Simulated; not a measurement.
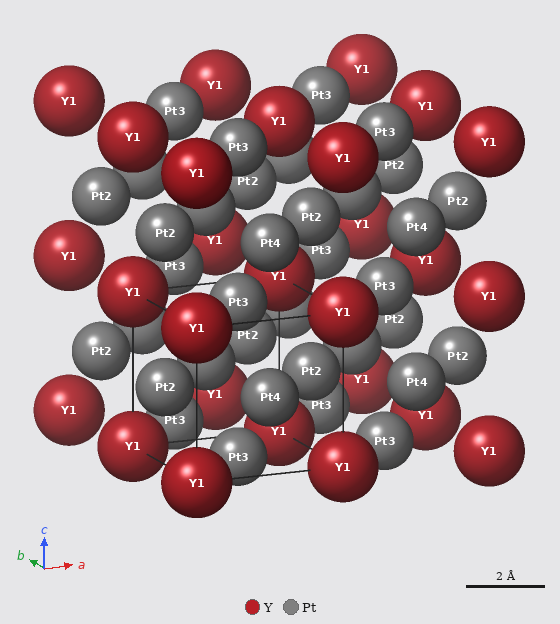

The starting point is a crystal of YPt3 (built on the AuCu3 type). Style: spheres-only. Shown: the cell of the calculation, repeated 2 × 2 × 2 with one cell outlined, slightly off an axis.

Theory: DFT PBE, scalar-relativistic, plane waves, PAW. Settings: plane-wave cutoff 420 eV; k-point mesh 8 × 8 × 8; occupations gaussian; smearing width 0.05 eV; no spin polarisation.

Change: The cell is strained by +0.5 % along [1 0 1], −0.5 % along [1 0 −1], none along the third axis (volume 0.0 %), the atoms keeping their fractional coordinates. No relaxation follows.

Input
```yaml
crystal:
  lattice:
    - [4.1238249724, 0.0, 0.0206191249]
    - [0.0, 4.1238249724, 0.0]
    - [0.0206191249, 0.0, 4.1238249724]
  atoms:
    - { symbol: "Y", position: [0.0, 0.0, 0.0] }
    - { symbol: Pt, position: [0.0, 0.5, 0.5] }
    - { symbol: Pt, position: [0.5, 0.5, 0.0] }
    - { symbol: Pt, position: [0.5, 0.0, 0.5] }
basis:
  ecutwfc: 420
  ecutrho_ratio: 4
kpoints:
  mp_grid: { grid: [8, 8, 8] }
hamiltonian:
  xc: pbe
scf:
  occupations: { method: gaussian, width: 0.05 }
output:
  forces: true
  stress: true
  eigenvalues: true
```

Launched with:
```bash
dft run input.yaml --threads 2 --pin off --max-ram 2662MiB --backend cpu --events-out ev --progress --plain --runs-dir out
```

Predict the response.

Answer. Among the bonded contacts that change: Pt–Pt 2.916 → 2.901 to 2.931 Å, Pt–Y 2.916 → 2.901 to 2.931 Å. The space group (tolerance 0.01 Å) goes from Pm-3m (No. 221) to Cmmm (No. 65). The energy changes by less than 1 meV per atom. Pressure: 0.0 GPa before, 0.0 GPa after. The principal stresses (compression positive) are 0.9 GPa along [1 0 −1], −0.9 GPa along [1 0 1], none along the third axis. All forces vanish by symmetry.

Time and hardware: of two timed runs behind this (PBE single point; inputs of 4 atoms), the shorter took 3.1 s of wall time and the longer 7.5 s, on 2 threads of Intel Xeon at 2.7 GHz. The hosts were shared, and the program was a development build.
